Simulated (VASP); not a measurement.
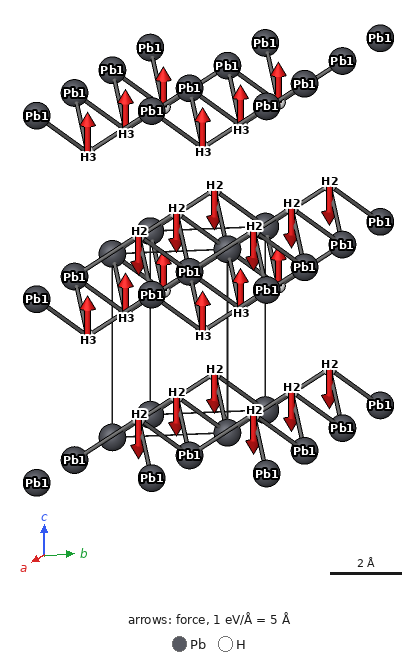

Starting geometry of crystalline H$_{2}$Pb (a generated structure, set up in P-3m1) with the computed forces as red arrows. The picture is a ball-and-stick view of the cell of the calculation, repeated 3 × 2 × 2 with one cell outlined, seen slightly off an axis.

The run lets cell and atoms move.

Computed with Kohn-Sham DFT of a periodic cell, PBE, VASP PAW PBE potentials, recommended in VASP 6.6.1.

Input file:
```
SYSTEM = H2Pb
  PREC = Accurate
  ENCUT = 600
  EDIFF = 1E-6
  ISMEAR = -1
  SIGMA = 0.05
  LREAL = .False.
  LASPH = .True.
  NELM = 100
  ALGO = Normal
  ISIF = 3
  LWAVE = .False.
  LCHARG = .False.
  GGA = PE
  IBRION = 2
  NSW = 100
  EDIFFG = -0.005
```

Command:
```bash
cat potpaw_PBE.64/Pb_d/POTCAR potpaw_PBE.64/H/POTCAR > POTCAR
mpirun -np 1 vasp_std > vasp.out
```

> Is this structure relaxed? If not, where do the atoms go?

It isn't relaxed: the largest force vector, on H atoms, is 0.24 eV/Å. The atoms end up moving mostly along the starting forces (cosine between the two patterns 1.00). The largest moves relative to the cell, 0.076 Å, are those of H2 and H3. H3 goes along +c. Pb stays in place. The drawn cell changes as follows: a = b 3.328 → 3.748 Å (+12.6 %), c 5.325 → 3.641 Å (−31.6 %); the volume changes by −13.3 %. Some distances before and after: Pb1–H2 2.338 → 2.319 Å. The space group stays P-3m1 (No. 164). The energy falls by 0.694 eV per cell of the calculation in 18 geometry steps. Largest force component: 0.24 eV/Å at the start, 0.001 eV/Å at the end. The pressure goes from 5.75 to 0.00 GPa. The volume changes by over a tenth within one run on a fixed set of plane waves, so the end point should be relaxed again from the new cell.

Limits of the set-up: without a dispersion correction the spacing of layers or molecules that only dispersion holds together is unreliable.

Cost: the PBE cell relaxation behind this (3 atoms in its input) took 6.6 min on one MPI rank of Intel Xeon Platinum 8488C (Sapphire Rapids). The host was shared with other jobs.
